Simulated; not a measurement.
The coordinates of a crystal:

```yaml
crystal:
  lattice:
    - [3.59535, 0.00000, 0.00000]
    - [0.00000, 3.59535, 0.00000]
    - [0.00000, 0.00000, 4.24397]
  atoms:
    - { symbol: Hg, position: [0.00000, 0.00000, 0.00000] }
    - { symbol: Te, position: [0.50000, 0.50000, 0.50000] }
```

> Interpret the file: composition, symmetry and coordination.

Chemical formula HgTe. It belongs to space group P4/mmm (No. 123) and has a primitive tetragonal lattice. In the cell are 1 Hg, 1 Te, which makes 1 formula unit. About every Hg there are eight Te in a distorted cubic arrangement at 3.31 Å. Te is linked to eight Hg in a distorted cubic arrangement at 3.31 Å. The bonds build a three-dimensional framework.

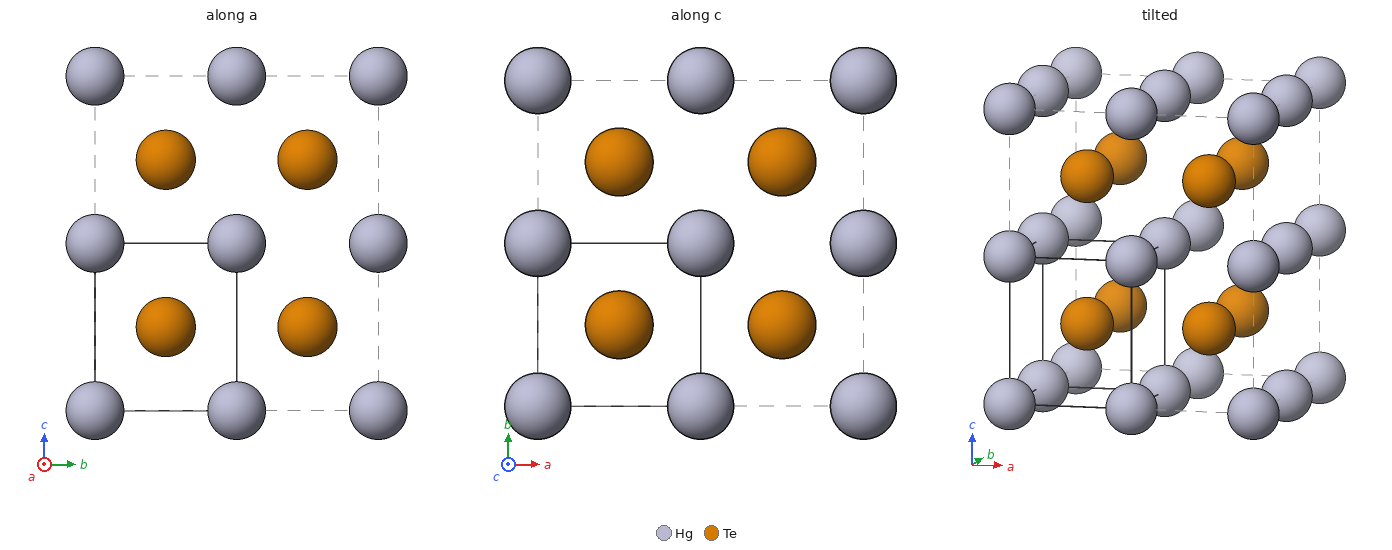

The image is a spheres-only drawing of a crystal, viewed along the a axis, along the c axis and slightly off an axis. The structure is repeated 2×2×2 times; solid lines mark one conventional unit cell. Colours: mercury light grey, tellurium orange.

The structure was taken from a textbook structure type filled with these elements (whether it is the usual form wasn't checked). What is shown is the relaxed result from DFT r2SCAN, scalar-relativistic, plane waves, PAW.

A run of the r2SCAN cell relaxation behind this (2 atoms in its input) needed 4.2 min on one thread of Arm Neoverse V2, with a peak memory of 0.79 GiB. Launch command: `dft run input.yaml --threads 1 --pin off --max-ram 3072MiB --backend cpu --events-out ev --progress --plain --runs-dir out`. The host was shared, so the time is rough. The program was a development build.
